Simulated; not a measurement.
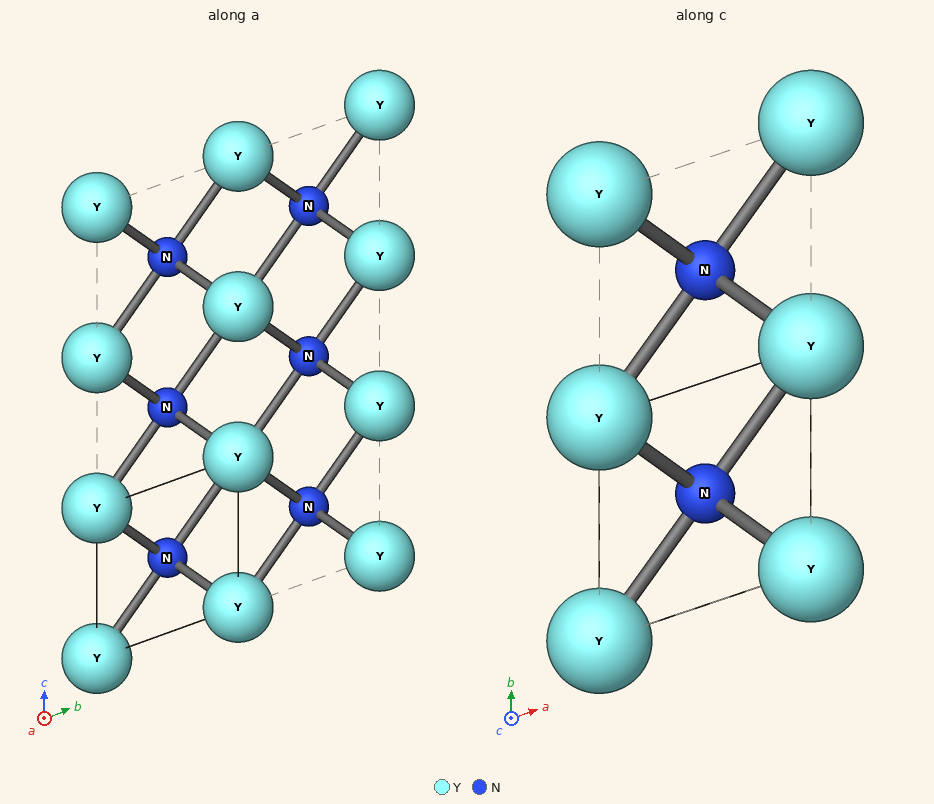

Shown here is a ball-and-stick view of the crystal, taken along the a axis and along the c axis. The solid frame is a single simulation cell within a 1×2×3 block.

The calculation's input:
```yaml
crystal:
  lattice:
    - [0.0, 2.4725286241, 2.435807902]
    - [2.4725286241, 0.0, 2.435807902]
    - [2.4725286241, 2.4725286241, 0.0]
  atoms:
    - { symbol: "Y", position: [0.0, 0.0, 0.0] }
    - { symbol: "N", position: [0.5, 0.5, 0.5] }
kpoints:
  mp_grid: { grid: [10, 10, 10] }
  band_path:
    path:
      - [0.0, 0.0, 0.0]
      - [0.5, 0.0, 0.5]
      - [0.625, 0.25, 0.625]
      - [0.375, 0.375, 0.75]
      - [0.5, 0.5, 0.5]
      - [0.5, 0.25, 0.75]
      - [0.5, 0.5, 0.0]
    npoints: 1
hamiltonian:
  xc: r2scan
scf:
  occupations: { method: fermi_dirac, width: 0.02 }
  n_extra_bands: 8
magnetization:
  noncollinear: true
  spin_orbit: true
output:
  forces: true
  stress: true
  eigenvalues: true
  write_density: true
  write_potential: true
  elf: true
  volumetric_format: npy
```

Method used: unnamed code, DFT, r2SCAN with spin-orbit coupling, plane waves, PAW. It ran with a cutoff energy of 500 eV, Brillouin-zone sampling on a 10×10×10 mesh, Fermi-Dirac smearing of 0.02 eV, no moments seeded, so the run stays non-magnetic, spinor wavefunctions.

What is the band gap, if any?

Answer. A semiconductor at this level, with a gap of 0.53 eV, indirect; the smallest direct gap is 0.96 eV.

Under what pressure is the structure?

Answer. The computed pressure is -2.4 GPa (stretched: it would shrink). The stress isn't hydrostatic: its largest component is 3.6 GPa in size.

The initial geometry was a structure type filled with these elements by a generator (whether the compound takes this form wasn't checked). The cell was then strained or its atoms displaced on purpose. It was run through an electronic-structure code as a DFT input.

Run time: the run behind this (2 atoms in its input) needed 19 s on one NVIDIA H100 GPU, with 2 threads of AMD EPYC 7R13 (Zen 3). The host was shared, so the time is rough. The program was a development build.
